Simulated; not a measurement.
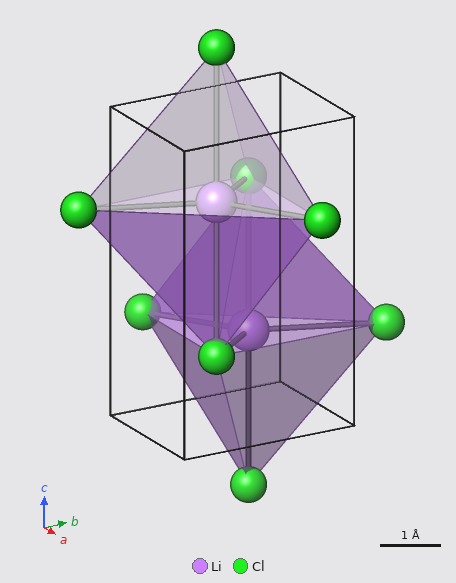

An orthographic polyhedral view of the structure, slightly off an axis. The lines enclose the conventional unit cell; boundary atoms appear with their images. Some neighbours outside the box are added.

LiCl, space group P6_3/mmc (No. 194), a = 4.223 Å, b = 4.223 Å, c = 5.309 Å, α = 90.00°, β = 90.00°, γ = 120.00°. Its origin is a structure type filled with these elements by a generator (whether the compound takes this form wasn't checked). The cell was then strained or its atoms displaced on purpose. It was the input of a calculation with the program.

This one geometry was computed with an electronic-structure code (DFT, plane waves, PAW) at three levels of theory: r2SCAN, HSE06 and PBE. It was relaxed with r2SCAN and then strained.

How does the band gap change with the level of theory?

PBE: a gap of 5.52 eV, direct; r2SCAN: a gap of 6.16 eV, direct; HSE06: a gap of 6.81 eV, direct.

Collect the results in a table.

| level | cutoff (eV) | k-mesh of the run's cell | gap (eV) | pressure (GPa) |
| --- | --- | --- | --- | --- |
| r2SCAN | 500 | 12×12×6 | 6.16 | -1.1 |
| HSE06 | 420 | 6×6×4 | 6.81 | -1.0 |
| PBE | 420 | 12×12×6 | 5.52 | -0.5 |

Gaps are taken on the k-mesh or band path of each run.

Wall times with 4 atoms in the input: PBE single point, 4.2 s; r2SCAN single point, 8.2 s; HSE06 single point, 1.8 min. They ran on 4 threads (processor not recorded). Launch command: `dft run input.yaml --threads 4 --pin off --max-ram 3686MiB --backend cpu --events-out ev --progress --plain --runs-dir out`. This isn't a like-for-like benchmark. The program was a development build.
